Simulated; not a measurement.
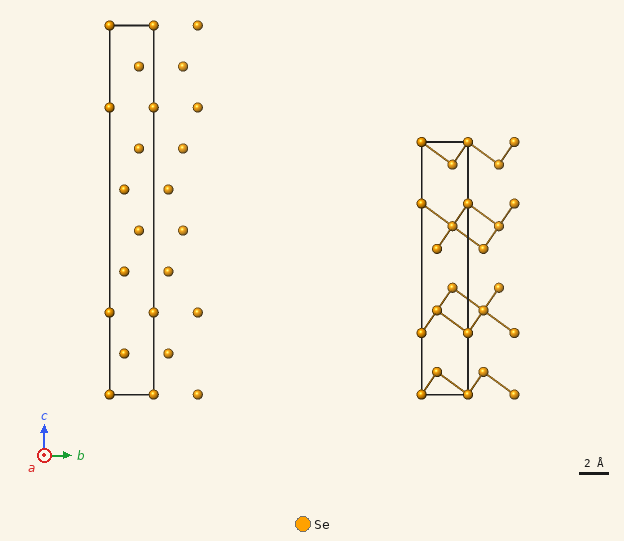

Two geometries of solid Se (built on the samarium (9R)_166 type) (coarse preliminary run), drawn at one scale. One is the start of a relaxation, the other its converged end. The picture is a ball-and-stick view of the conventional cell (3 times the calculation's cell), repeated 1 × 2 × 1 with one cell outlined, seen along the a axis. Lengths and directions refer to the drawn axes.

Theory: DFT PBEsol, scalar-relativistic, plane waves, PAW. (plane-wave cutoff 420 eV; k-point mesh 6 × 6 × 6; occupations gaussian; smearing width 0.1 eV; no spin polarisation; cell and atoms relaxed; force threshold 0.04 eV/Å; at most 70 steps)

**Which one is relaxed?**

The right one is the relaxed one. Case: samarium (9R) type (R-3m, No. 166). The largest moves relative to the cell, 0.38 Å, are those of Se atoms. The drawn cell changes as follows: a = b 3.529 → 3.713 Å (+5.2 %), c 25.580 → 17.505 Å (−31.6 %); the volume changes by −24.2 %. Near-neighbour distances that change, for instance: Se–Se 3.497 → 2.656 Å. New near contacts form: Se–Se (3.50 → 2.66 Å). The space group stays R-3m (No. 166). The energy falls by 3.535 eV per cell of the calculation in 13 accepted moves (14 points after the start). The largest force component goes from 0.031 to 0.026 eV/Å. The pressure goes from −12.77 to −0.01 GPa. At 1 point the geometry stayed and the basis and grid were re-selected for the new cell (energy shift of 0.9 meV per cell of the calculation at most each time). The run took about 50 core-seconds on a shared host.
